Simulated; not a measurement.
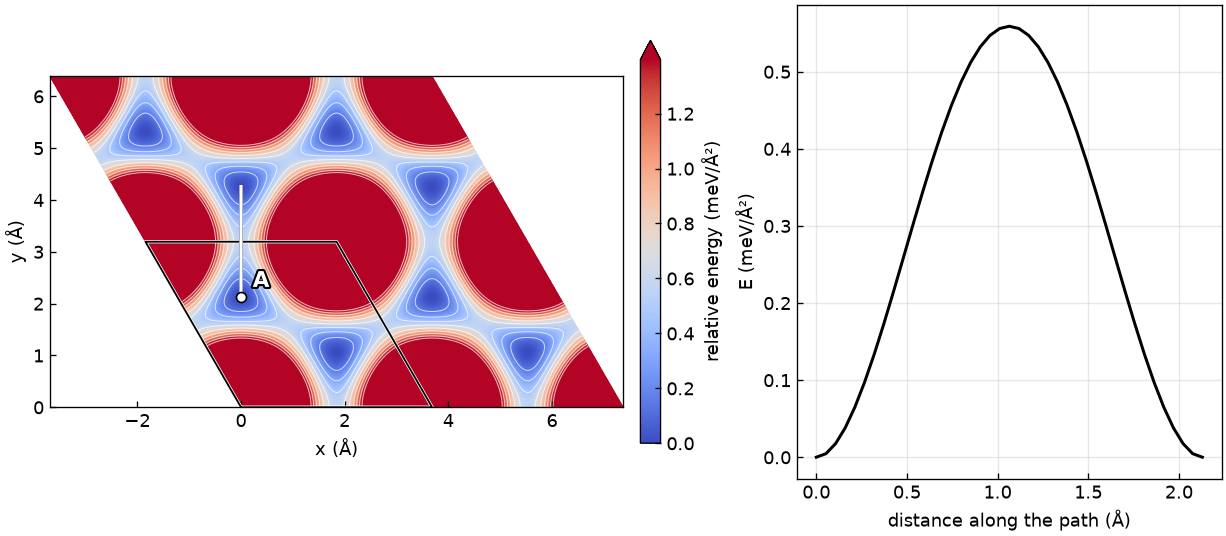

A bilayer of two TiTe₂ sheets of the 1H type (6 atoms in the cell). The upper layer of a bilayer is slid over the lower one; relaxed at each slide: nothing; the origin of the map has Te6 above Te2; the distance between the facing planes is held at 3.73 Å. Places are given modulo a cell vector. The map is drawn in real space over the plane of the slide. The grid has 6 × 6 points; 7 points were computed and 29 follow by symmetry. Energies: meV/Å², counted from the lowest grid point. At a held distance the lowest stacking need not be the one that binds best once the distance relaxes. Level of theory: DFT PBE+D3(BJ), scalar-relativistic, plane waves, PAW. Settings: cutoff 420 eV, k-mesh 9×9×1, gaussian smearing 0.05 eV, no spin polarisation.

Drawn: a smooth colour map with a few white contour lines, a line along the lowest path, the outline of one cell of the 2 × 2 shown, one colour for all values above the top of the scale, the energy along the path at the right, the start A. Between grid points the surface is interpolated.

Question: Describe the path and its barrier.

Answer: The easiest path leads from the well at (2/6, 4/6) of the cell vectors to a well of about the same depth at (4/6, 2/6) of the cell vectors. Its highest point lies about 0.56 meV/Å² above the bottom of the first well on the interpolated surface, at (3/6, 0/6) of the cell vectors. This is the barrier on the constrained surface; relaxing the other coordinates would change it.

Timing: the run behind this (6 atoms in its input) took 4.1 min of wall time on one thread of Intel Xeon Platinum 8259CL (Skylake/Cascade Lake). Launch command: `dft run input.yaml --threads 1 --pin off --max-ram 3072MiB --backend cpu --events-out ev --progress --plain --runs-dir out`. The host was shared with other jobs. The program was a development build.
